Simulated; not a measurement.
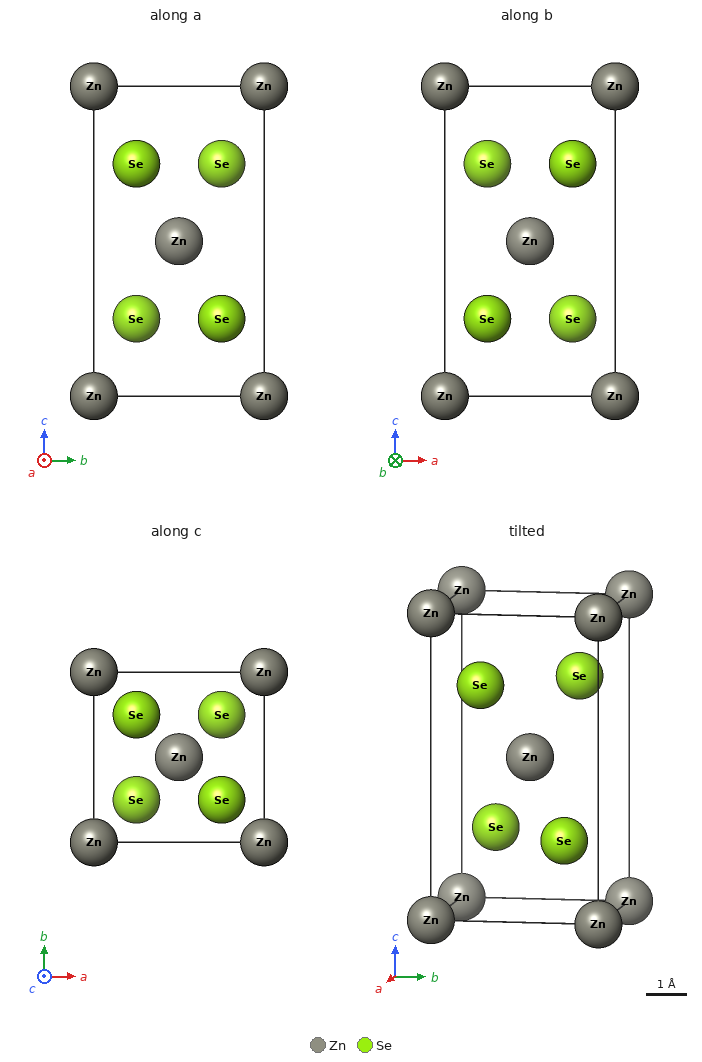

Spheres-only representation of a periodic structure, projected along the a axis, along the b axis, along the c axis and slightly off an axis. The outline marks the conventional unit cell.

Lattice parameters: a = 4.3128 Å, b = 4.3128 Å, c = 7.8480 Å, α = 90.000°, β = 90.000°, γ = 90.000°.

Question: Write down what is shown as a CIF with its space group and independent sites.

Answer:
```cif
data_structure
_symmetry_space_group_name_H-M 'P 42/n n m :1'
_symmetry_Int_Tables_number 134
_cell_length_a 4.3128
_cell_length_b 4.3128
_cell_length_c 7.8480
_cell_angle_alpha 90.000
_cell_angle_beta 90.000
_cell_angle_gamma 90.000
_cell_volume 145.98
loop_
_atom_site_label
_atom_site_type_symbol
_atom_site_symmetry_multiplicity
_atom_site_Wyckoff_symbol
_atom_site_fract_x
_atom_site_fract_y
_atom_site_fract_z
_atom_site_occupancy
Zn1 Zn 2 a 0.0000 0.0000 0.0000 1
Se1 Se 4 e 0.7500 0.7500 0.2500 1
```

The model was built from a random cell made by a generator, so it need not be a real form of the compound. The geometry was optimised with DFT PBE, scalar-relativistic, plane waves, PAW.

Cost: the PBE cell relaxation behind this (6 atoms in its input) took 7.2 min of wall time on one thread of Arm Neoverse N1, with a peak memory of 0.7 GiB. Command: `dft run input.yaml --threads 1 --pin off --max-ram 2560MiB --backend cpu --events-out ev --progress --plain --runs-dir out`. The host was shared with other jobs. The program was a development build.
